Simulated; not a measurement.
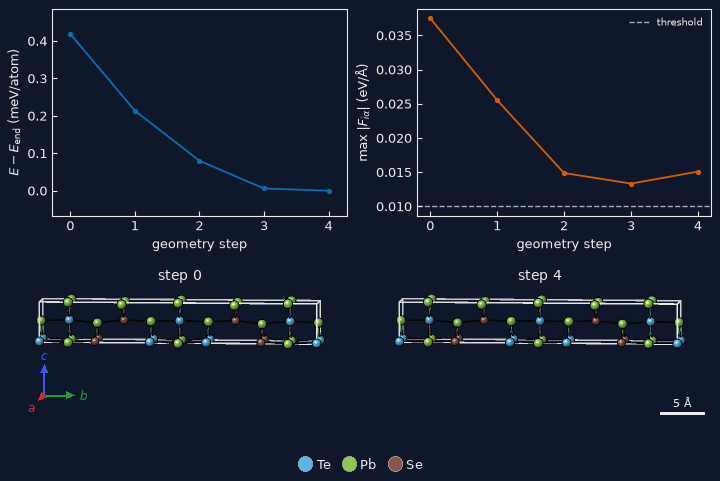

First and last geometry of a relaxation of a crystal of Te$_{3}$Pb$_{5}$Se$_{2}$ (a generated structure, set up in Imm2), with the history of the run. Style: ball-and-stick. Shown: the conventional cell (2 times the calculation's cell), from a free direction. Lengths and directions refer to the drawn axes.

These are results of DFT PBE, scalar-relativistic, plane waves, PAW, not measurements. Set-up: plane-wave cutoff 420 eV; k-point mesh 8 × 8 × 8; occupations gaussian; smearing width 0.02 eV; no spin polarisation; cell and atoms relaxed; force threshold 0.01 eV/Å; at most 80 steps.

Did the run converge, and what did it change?

The run was cut off at its time limit before it had confirmed the relaxation, so the last structure need not be the relaxed one. The energy falls by 0.4 meV per atom in 4 geometry steps. Largest force component: 0.038 eV/Å at the start, 0.015 eV/Å at the end. The pressure goes from 0.04 to 0.01 GPa. A Pb atom moves most relative to the cell: 0.031 Å along +c. By element the largest moves are Pb 0.031 Å, Te 0.028 Å, Se 0.021 Å. The drawn cell changes as follows: a 4.557 → 4.549 Å (−0.2 %), b 32.017 → 32.086 Å (+0.2 %), c 4.636 → 4.619 Å (−0.4 %); the volume changes by −0.3 %. Near-neighbour distances that change, for instance: Pb–Te 3.332 → 3.283 Å, Pb–Te 3.170 → 3.202 Å, Pb–Se 2.993 → 3.011 Å, Pb–Te 3.316 → 3.325 Å. Among the angles between lasting bonds that change: Te–Pb–Te 175.6° → 177.6°. The space group stays Imm2 (No. 44). The run took 8.1 min on 4 threads of Arm Neoverse V1, with other jobs on the host, peak memory 2.2 GiB.

| step | E − E(0), meV/atom | largest force component, eV/Å | pressure, GPa | volume, Å³/atom |
| --- | --- | --- | --- | --- |
| 0 | 0.00 | 0.0375 | 0.04 | 33.818 |
| 1 | -0.21 | 0.0255 | -0.04 | 33.847 |
| 2 | -0.34 | 0.0149 | -0.02 | 33.784 |
| 3 | -0.41 | 0.0133 | -0.01 | 33.737 |
| 4 | -0.42 | 0.0151 | 0.01 | 33.710 |
